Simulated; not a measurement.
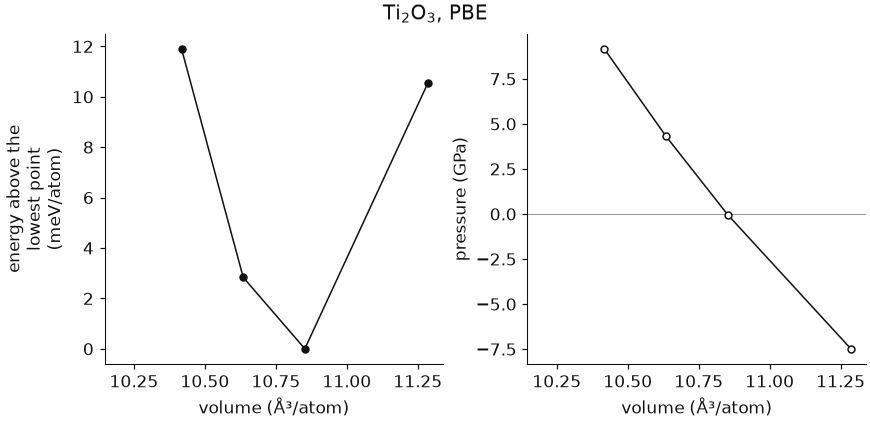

Plotted: energy above the lowest point and pressure against volume for Ti₂O₃, space group Pn-3m (No. 224) (one of a set of cubic test structures, which need not be the stable phase).

Computed with a development build: equation of state of a cubic crystal from periodic Kohn-Sham density functional theory without spin, third-order Birch-Murnaghan fit to the free energies; pressure corrected for the finite basis. Level: PBE.

```json
{"setting": "structure type", "value": "cubic X2O3"}
{"setting": "atoms in cell", "value": "10"}
{"setting": "space group number", "value": "224"}
{"setting": "lattice centring", "value": "simple cubic"}
{"setting": "k mesh", "value": "12×12×12"}
{"setting": "occupation method", "value": "Fermi–Dirac"}
{"setting": "occupation width", "value": "0.06123 eV"}
{"setting": "wave cutoff", "value": "700 eV"}
{"setting": "datasets", "value": "soft-1 PAW"}
{"setting": "density tolerance", "value": "1e-09 eV"}
{"setting": "bands", "value": "52"}
{"setting": "density cutoff ratio", "value": "4"}
{"setting": "search for lower states", "value": "default"}
```

The point at volume 10.20 Å³/atom is left out of the plot. What does the calculation give there?

```csv
volume (Å³/atom),energy above the lowest point (meV/atom),pressure (GPa)
10.20,27.9,14.5
```

Note: cubic model structure, not the ambient form; modest k-mesh, values are not fully converged in k.
